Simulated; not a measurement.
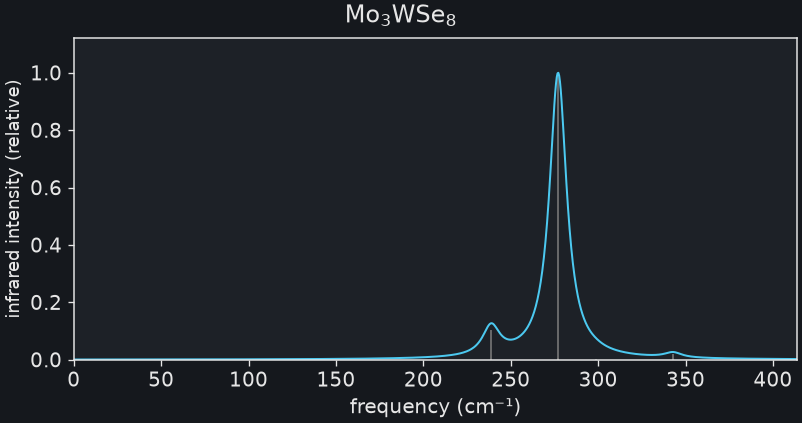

Plotted: infrared spectrum of the zone-centre phonons for Mo₃WSe₈, space group P-6m2 (No. 187) (cell built by us, not taken from a database). Lines are broadened by Lorentzians of 12 cm⁻¹ full width; the spectrum is scaled to its strongest line. These are zero-field (TO) frequencies; inactive modes don't show.

Starting cell:
```cif
data_structure
_symmetry_space_group_name_H-M 'P 1'
_symmetry_Int_Tables_number 1
_cell_length_a 3.3203
_cell_length_b 3.3203
_cell_length_c 32.6044
_cell_angle_alpha 90.000
_cell_angle_beta 90.000
_cell_angle_gamma 120.000
_cell_volume 311.29
loop_
_atom_site_label
_atom_site_type_symbol
_atom_site_fract_x
_atom_site_fract_y
_atom_site_fract_z
_atom_site_occupancy
Mo1 Mo 0.00000 0.00000 0.00000 1
Mo2 Mo 0.00000 0.00000 0.24997 1
Mo3 Mo 0.00000 0.00000 0.75003 1
W1 W 0.00000 0.00000 0.50000 1
Se1 Se 0.33333 0.66667 0.05118 1
Se2 Se 0.33333 0.66667 0.30115 1
Se3 Se 0.33333 0.66667 0.55148 1
Se4 Se 0.33333 0.66667 0.80121 1
Se5 Se 0.33333 0.66667 0.19879 1
Se6 Se 0.33333 0.66667 0.44852 1
Se7 Se 0.33333 0.66667 0.69885 1
Se8 Se 0.33333 0.66667 0.94882 1
```

Computed with an electronic-structure code: infrared-active and silent optical phonons at the zone centre of an insulator with atoms at rest in the given cell, intensity summed over the level, zero macroscopic field, imaginary frequencies are negative; PAW. Level: PBE, no spin polarisation.

- wave cutoff: 420 eV
- k mesh: 12×12×1
- occupations: fixed
- pressure: 0 GPa

> Which are the strongest infrared lines?

The strongest infrared line is at 277.1 cm⁻¹, followed by 238.8 (10 % of it).

The computed values:

```
frequency (cm⁻¹)  degeneracy  infrared ((D/Å)²/amu)
            -1.7           2                      0
            -1.1           2                      0
            -1.0           2                      0
             4.9           1                      0
             5.3           1                      0
             7.2           1                      0
           162.2           2                      0
           162.2           2                      0
           162.2           2                      0
           168.1           2                      0
           234.8           1                      0
           234.9           1                      0
           234.9           1                      0
           238.8           2                  0.738
           241.5           1                      0
           277.1           2                  0.045
           277.1           2                      0
           277.1           2                   7.11
           298.6           1                  0.021
           342.9           1                   0.13
           343.3           1                      0
           343.3           1                      0
```

Timing: a run of the PBE phonon calculation behind this took 33 min of wall time on 4 threads of Arm Neoverse V1, with a peak memory of 6 GiB. The command was `dft run input.yaml --threads 4 --pin off --max-ram 8192MiB --backend cpu --events-out ev --progress --plain --runs-dir out`. The host was shared, so the time is rough. The program was a development build.
